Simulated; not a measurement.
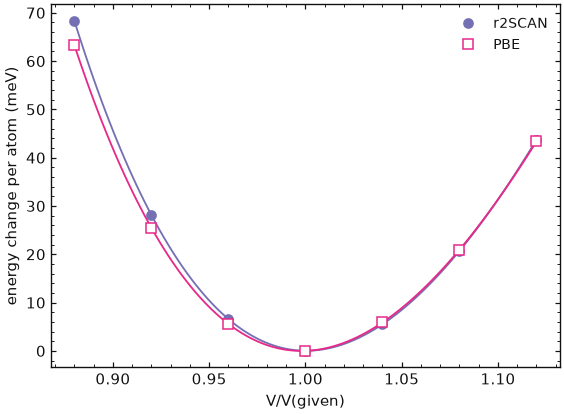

Energy change per atom against V/V(given), with one curve for each functional, for Al (space group Pm-3m).

Settings that differ: r2SCAN: wave cutoff 500 eV; PBE: wave cutoff 420 eV; V(given) differs: r2SCAN 19.82 Å³/atom, PBE 20.16 Å³/atom.

The fitted equilibrium volumes, smallest first, are r2SCAN 19.82, PBE 20.12 Å³/atom. The fitted bulk moduli, smallest first, are PBE 57.2, r2SCAN 60.5 GPa.

How it was computed, with an electronic-structure code: plane-wave DFT, scalar-relativistic PAW made under PBE with cores redone for the functional, no dispersion; the given relaxed cell is scaled uniformly, energy at zero smearing counts from the unscaled cell, pressure at the given Fermi-Dirac smearing is positive in compression. All runs: no spin polarisation.

smearing width 0.1 eV; k mesh 13×13×13.

Run times: 14 timed runs behind this took 0.9 to 3.3 s of wall time each (median 2.1 s), on one thread of Intel Xeon Platinum 8259CL (Skylake/Cascade Lake). The hosts were shared, and the program was a development build.
